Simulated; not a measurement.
# Two runs on ScAlN2

System: ScAlN2 (4 atoms in the cell).
Method of the first run: DFT, PBE, plane waves, PAW, no spin polarisation.

The structure was built on a prototype by a generator; it need not be a known phase. The geometry comes from this level: r2SCAN (a point of a series of volumes). Text and figures count atoms from 1; the logs count them from 0 in places.

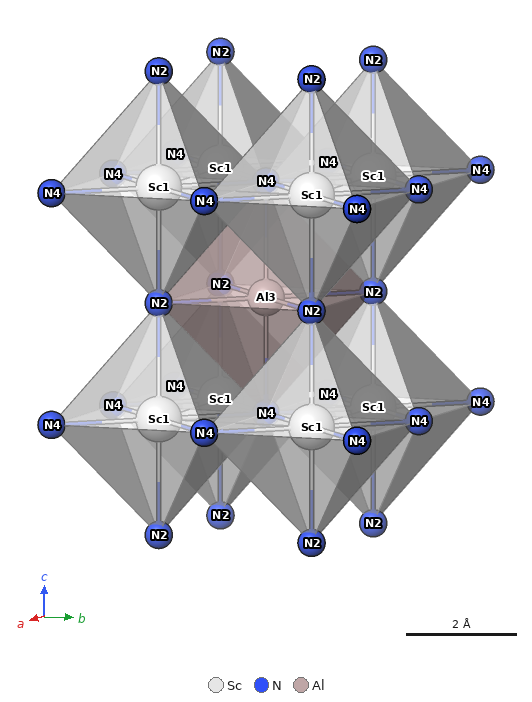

Fig. 1: The structure (polyhedral view of the cell of the calculation, seen slightly off an axis; polyhedra are completed across the faces of the cell; atoms are numbered from 1 in the order of the input).

Input, the first run:
```yaml
crystal:
  lattice:
    - [3.0034601411, 0.0, 0.0]
    - [0.0, 3.0034601411, 0.0]
    - [0.0, 0.0, 4.2606090204]
  atoms:
    - { symbol: Sc, position: [0.0, 0.0, 0.0] }
    - { symbol: "N", position: [0.0, 0.0, 0.5] }
    - { symbol: Al, position: [0.5, 0.5, 0.5] }
    - { symbol: "N", position: [0.5, 0.5, 0.0] }
kpoints:
  mp_grid: { grid: [4, 4, 2] }
hamiltonian:
  xc: pbe
scf:
  occupations: { method: fermi_dirac, width: 0.02 }
  n_extra_bands: 5
output:
  forces: true
  stress: true
  eigenvalues: true
basis:
  ecutwfc: 260
```

Launched with:
```bash
dft run input.yaml --threads 2 --pin off --max-ram 2764MiB --backend cpu --events-out ev --progress --plain --runs-dir out
```

Hardware: 2 threads of Arm Neoverse V1, 24 GiB of memory available, shared host.

Output, shortened to warnings, some set-up lines, iterations and results (the first run):
```
Warning: basis.ecutwfc = 260 eV is below the records' recommended 420 eV, and the density's cutoff is lower with it unless basis.ecutrho_ratio is high enough to keep the records' density cutoff: compare with a run at a higher cutoff
Basis set: ecut = 260 eV, 359 PW (Γ), exchange–correlation on 32×32×48 points (8 copies of the dense FFT grid, shifted against one another)
Symmetry: 16 space group operations
k-points: 12 of 32
Initial density: superposition of atomic densities (neutral atoms: chi_scale 0, normalization atom), corrected by the library's trained network
[...]
SCF iter   1: F=—  HF=-3444.549680 eV  |F-HF|=—  |Δ(HF+E_count)|=         —  Δρ=2.50e-2  dr2=7.12e-2  ethr=1.77e-3  ⟨swp⟩=5.8  Hψ=983  notcnv=0
SCF iter   2: F=—  HF=-3444.542002 eV  |F-HF|=—  |Δ(HF+E_count)|=   7.68e-3  Δρ=9.87e-3  dr2=7.35e-3  ethr=2.97e-4  ⟨swp⟩=2.5  Hψ=443  notcnv=0  defer=10
SCF iter   3: F=—  HF=-3444.546810 eV  |F-HF|=—  |Δ(HF+E_count)|=   4.81e-3  Δρ=2.65e-3  dr2=5.17e-4  ethr=3.06e-5  ⟨swp⟩=2.8  Hψ=333  notcnv=0  defer=10
SCF iter   4: F=—  HF=-3444.547406 eV  |F-HF|=—  |Δ(HF+E_count)|=   5.97e-4  Δρ=2.69e-4  dr2=1.60e-5  ethr=2.16e-6  ⟨swp⟩=2.2  Hψ=294  notcnv=0  defer=10
SCF iter   5: F=—  HF=-3444.546844 eV  |F-HF|=—  |Δ(HF+E_count)|=   5.62e-4  Δρ=6.63e-5  dr2=9.21e-7  ethr=6.68e-8  ⟨swp⟩=2.0  Hψ=313  notcnv=0  defer=10
SCF iter   6: F=-3444.546845 eV  HF=-3444.546845 eV  |F-HF|=3.97e-8  |Δ(HF+E_count)|=   4.86e-7  Δρ=1.54e-5  dr2=3.51e-8  ethr=4.17e-10  ⟨swp⟩=7.0  Hψ=848  notcnv=0
SCF 1 converged in 6 iterations: F = -3444.546845 eV  dr2 = 3.51e-8
SCF converged after 6 iterations
Free energy (F): -3444.546845 eV
Harris-Foulkes:  -3444.546845 eV  (|F-HF|=3.97e-8)
Internal energy: -3444.546844 eV  (E = F + TS)
E sigma→0 (E₀):  -3444.546844 eV
Entropy (-TS):   -0.000001 eV (-0.000 meV/atom)
Fermi energy:    12.974732 eV
--- Per-component energies (eV) ---
  E_band       = -45.922303
  E_kinetic    = 567.585913
  E_local      = -1107.147403  (includes V_loc(G=0)·N_el)
  E_nonlocal   = 172.133145
  E_hartree    = 399.521957
  E_xc         = -272.974372
  E_vxc        = -322.672242  (∫ρ·V_xc dr)
  E_paw        = -1674.450777  (= ΣΔE_a)
  E_vpaw       = -154.868896  (= ΣTr[D̂ρ^β])
  E_aug_tail   = 0.002641  (compensation charges beyond the density's cutoff)
  E_ewald      = -1529.217948
  E_smearing   = -0.000001  (= −TS)
  E_closure    = 0.000000  (closes the sum)
  Σ components = -3444.546845   (vs F -3444.546845, Δ=0.00e0)
--- Forces (eV/Å), atoms counted from 1 ---
  atom   1  Sc    -0.00000000    -0.00000000     0.00000000
  atom   2  N      0.00000000     0.00000000     0.00000000
  atom   3  Al     0.00000000    -0.00000000     0.00000000
  atom   4  N      0.00000000    -0.00000000     0.00000000
  max |Σ_I F_I| component: 7.69e-30 eV/Å
--- Stress (GPa, compression-positive) ---
       12.043838       0.000000       0.000000
        0.000000      12.043838       0.000000
        0.000000       0.000000      15.053143
  P = ⅓ Tr σ = 13.0469 GPa (130.469 kbar)
```

For the second run the input was changed thus:
```diff
-    - [3.0034601411, 0.0, 0.0]
-    - [0.0, 3.0034601411, 0.0]
-    - [0.0, 0.0, 4.2606090204]
+    - [2.9611522501, 0.0, 0.0]
+    - [0.0, 2.9611522501, 0.0]
+    - [0.0, 0.0, 4.2005924483]
```

How does the second run compare with the first run?

With the same functional and potentials, the second run lies 44.1 meV per atom higher. The gap on the mesh goes from 0.46 to 0.39 eV. The pressure goes from 13.05 to 23.23 GPa. The volume per atom goes from 9.61 to 9.21 Å³. The cell is scaled evenly with the atoms at fixed fractional positions, so −ΔP/Δ ln V estimates the bulk modulus midway between the two volumes: about 240 GPa. The number of SCF iterations is the same.

Output, shortened to warnings, some set-up lines, iterations and results (the second run):
```
Warning: basis.ecutwfc = 260 eV is below the records' recommended 420 eV, and the density's cutoff is lower with it unless basis.ecutrho_ratio is high enough to keep the records' density cutoff: compare with a run at a higher cutoff
Basis set: ecut = 260 eV, 359 PW (Γ), exchange–correlation on 32×32×48 points (8 copies of the dense FFT grid, shifted against one another)
Symmetry: 16 space group operations
k-points: 12 of 32
Initial density: superposition of atomic densities (neutral atoms: chi_scale 0, normalization atom), corrected by the library's trained network
[...]
SCF iter   1: F=—  HF=-3444.374057 eV  |F-HF|=—  |Δ(HF+E_count)|=         —  Δρ=2.54e-2  dr2=7.17e-2  ethr=1.77e-3  ⟨swp⟩=5.8  Hψ=984  notcnv=0
SCF iter   2: F=—  HF=-3444.365879 eV  |F-HF|=—  |Δ(HF+E_count)|=   8.18e-3  Δρ=1.01e-2  dr2=7.25e-3  ethr=2.99e-4  ⟨swp⟩=2.5  Hψ=435  notcnv=0  defer=10
SCF iter   3: F=—  HF=-3444.370589 eV  |F-HF|=—  |Δ(HF+E_count)|=   4.71e-3  Δρ=2.66e-3  dr2=5.03e-4  ethr=3.02e-5  ⟨swp⟩=2.8  Hψ=330  notcnv=0  defer=10
SCF iter   4: F=—  HF=-3444.371157 eV  |F-HF|=—  |Δ(HF+E_count)|=   5.68e-4  Δρ=2.57e-4  dr2=1.33e-5  ethr=2.10e-6  ⟨swp⟩=2.0  Hψ=271  notcnv=0  defer=10
SCF iter   5: F=—  HF=-3444.370497 eV  |F-HF|=—  |Δ(HF+E_count)|=   6.59e-4  Δρ=6.18e-5  dr2=8.21e-7  ethr=5.56e-8  ⟨swp⟩=2.0  Hψ=312  notcnv=0  defer=10
SCF iter   6: F=-3444.370498 eV  HF=-3444.370498 eV  |F-HF|=3.27e-8  |Δ(HF+E_count)|=   3.41e-7  Δρ=1.49e-5  dr2=3.12e-8  ethr=4.17e-10  ⟨swp⟩=7.1  Hψ=841  notcnv=0
SCF 1 converged in 6 iterations: F = -3444.370498 eV  dr2 = 3.12e-8
SCF converged after 6 iterations
Free energy (F): -3444.370498 eV
Harris-Foulkes:  -3444.370498 eV  (|F-HF|=3.27e-8)
Internal energy: -3444.370495 eV  (E = F + TS)
E sigma→0 (E₀):  -3444.370497 eV
Entropy (-TS):   -0.000003 eV (-0.001 meV/atom)
Fermi energy:    13.574697 eV
--- Per-component energies (eV) ---
  E_band       = -30.760347
  E_kinetic    = 572.440001
  E_local      = -1082.671021  (includes V_loc(G=0)·N_el)
  E_nonlocal   = 173.098897
  E_hartree    = 393.227291
  E_xc         = -274.223012
  E_vxc        = -324.342702  (∫ρ·V_xc dr)
  E_paw        = -1675.178512  (= ΣΔE_a)
  E_vpaw       = -155.743188  (= ΣTr[D̂ρ^β])
  E_aug_tail   = 0.002732  (compensation charges beyond the density's cutoff)
  E_ewald      = -1551.066871
  E_smearing   = -0.000003  (= −TS)
  E_closure    = -0.000000  (closes the sum)
  Σ components = -3444.370498   (vs F -3444.370498, Δ=0.00e0)
--- Forces (eV/Å), atoms counted from 1 ---
  atom   1  Sc    -0.00000000    -0.00000000     0.00000000
  atom   2  N     -0.00000000     0.00000000     0.00000000
  atom   3  Al     0.00000000     0.00000000     0.00000000
  atom   4  N      0.00000000     0.00000000     0.00000000
  max |Σ_I F_I| component: 3.11e-30 eV/Å
--- Stress (GPa, compression-positive) ---
       22.479979       0.000000       0.000000
        0.000000      22.479979       0.000000
        0.000000       0.000000      24.739509
  P = ⅓ Tr σ = 23.2332 GPa (232.332 kbar)
```

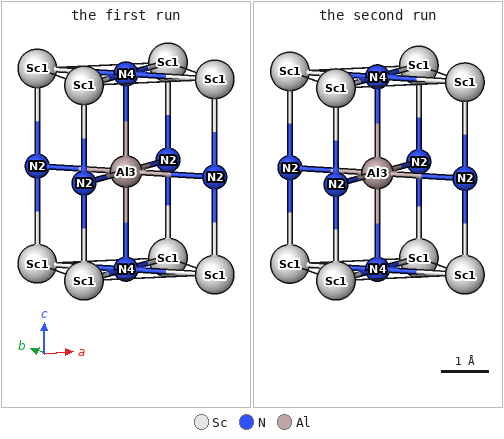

Fig. 2: The two input geometries at one scale (ball-and-stick view of the cell of the calculation, seen slightly off an axis). No atom moves by more than 0.005 Å relative to the cell. The drawn cell changes as follows: a = b 3.003 → 2.961 Å (−1.4 %), c 4.261 → 4.201 Å (−1.4 %); the volume changes by −4.2 %. Among the contacts that change: Al3–N4 2.130 → 2.100 Å, Sc1–N2 2.130 → 2.100 Å, N2–Al3 2.124 → 2.094 Å, Sc1–N4 2.124 → 2.094 Å.

The two runs side by side:

| quantity | the first run | the second run |
| --- | --- | --- |
| outcome | converged | converged |
| free energy per atom (eV) | −861.1367 | −861.0926 |
| gap on the mesh (eV) | 0.46 | 0.39 |
| pressure (GPa) | 13.05 | 23.23 |
| volume per atom (Å³) | 9.61 | 9.21 |
| largest force (eV/Å) | 0.000 | 0.000 |
| SCF iterations | 6 | 6 |
| irreducible k-points | 12 | 12 |
| plane waves at Γ | 359 | 359 |

For both runs: Warnings: the cutoff is below the recommended one. The k-point mesh is coarse for a cell of this size, so the results may not be converged.

Two timed runs behind this (PBE single point; inputs of 4 atoms) needed 0.39 s of wall time each, on 2 threads of Arm Neoverse V1. The machines were shared, and the program was a development build.
